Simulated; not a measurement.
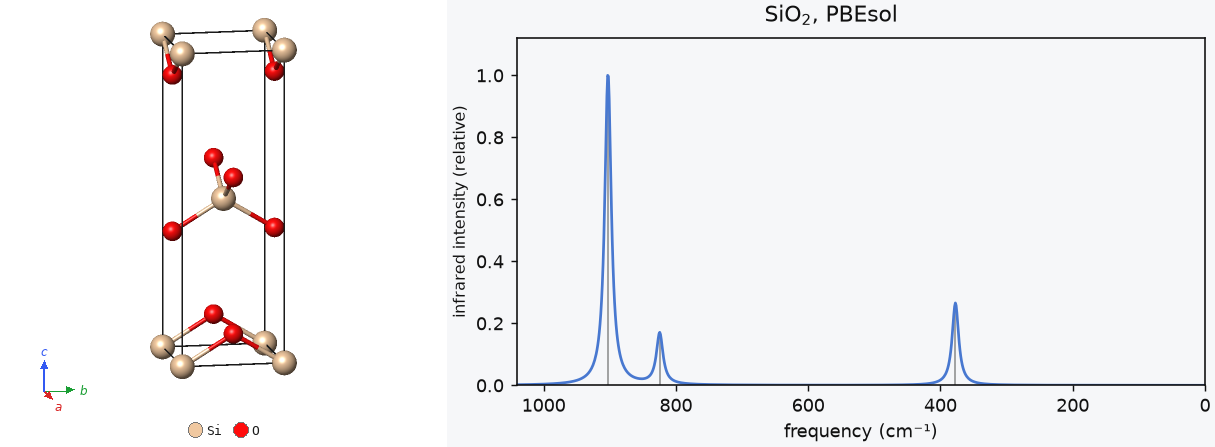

The picture above shows the infrared spectrum of the zone-centre phonons for SiO₂, space group P4_2/nmc (No. 137) (cell built by us, not taken from a database). Lines are broadened by Lorentzians of 12 cm⁻¹ full width; the spectrum is scaled to its strongest line. These are zero-field (TO) frequencies; inactive modes don't show. The conventional cell is drawn beside the plot.

Starting cell:
```cif
data_structure
_symmetry_space_group_name_H-M 'P 1'
_symmetry_Int_Tables_number 1
_cell_length_a 2.8205
_cell_length_b 2.8205
_cell_length_c 8.6490
_cell_angle_alpha 90.000
_cell_angle_beta 90.000
_cell_angle_gamma 90.000
_cell_volume 68.80
loop_
_atom_site_label
_atom_site_type_symbol
_atom_site_fract_x
_atom_site_fract_y
_atom_site_fract_z
_atom_site_occupancy
Si1 Si 0.50000 0.50000 0.50000 1
Si2 Si 0.00000 0.00000 0.00000 1
O1 O 0.00000 0.50000 0.59878 1
O2 O 0.50000 0.00000 0.90122 1
O3 O 0.50000 0.00000 0.40122 1
O4 O 0.00000 0.50000 0.09878 1
```

Method: perturbation theory at the zone centre of a relaxed insulator, optical modes (intensities summed over a level), dielectric tensors and Born charges, a negative frequency is imaginary, spin-unpolarised plane waves. Level: PBEsol.

- periodic directions: 3
- potentials: PAW
- wave cutoff: 420 eV
- k mesh: 8×8×2

**Which are the strongest infrared lines?**

The strongest infrared line is at 902.7 cm⁻¹, followed by 377.4 (26 % of it) and 824.5 (16 % of it).

Note: empty bands loosely converged; reference bands not vouched for.

The computed values:

```json
{"frequency (cm⁻¹)": "46.2", "degeneracy": "1", "infrared ((debye/Å)²/amu)": "0"}
{"frequency (cm⁻¹)": "48.9", "degeneracy": "2", "infrared ((debye/Å)²/amu)": "0"}
{"frequency (cm⁻¹)": "377.4", "degeneracy": "2", "infrared ((debye/Å)²/amu)": "18.5"}
{"frequency (cm⁻¹)": "379.3", "degeneracy": "2", "infrared ((debye/Å)²/amu)": "0"}
{"frequency (cm⁻¹)": "597.8", "degeneracy": "1", "infrared ((debye/Å)²/amu)": "0"}
{"frequency (cm⁻¹)": "602.1", "degeneracy": "1", "infrared ((debye/Å)²/amu)": "0"}
{"frequency (cm⁻¹)": "824.5", "degeneracy": "1", "infrared ((debye/Å)²/amu)": "11.5"}
{"frequency (cm⁻¹)": "902.7", "degeneracy": "2", "infrared ((debye/Å)²/amu)": "70.1"}
{"frequency (cm⁻¹)": "904.6", "degeneracy": "2", "infrared ((debye/Å)²/amu)": "0"}
{"frequency (cm⁻¹)": "912.8", "degeneracy": "1", "infrared ((debye/Å)²/amu)": "0"}
```

The PBEsol phonon run behind this needed 1.8 min of wall time on one NVIDIA H100 GPU, with 2 threads of AMD EPYC 7R13 (Zen 3). The host was shared, and the program was a development build.
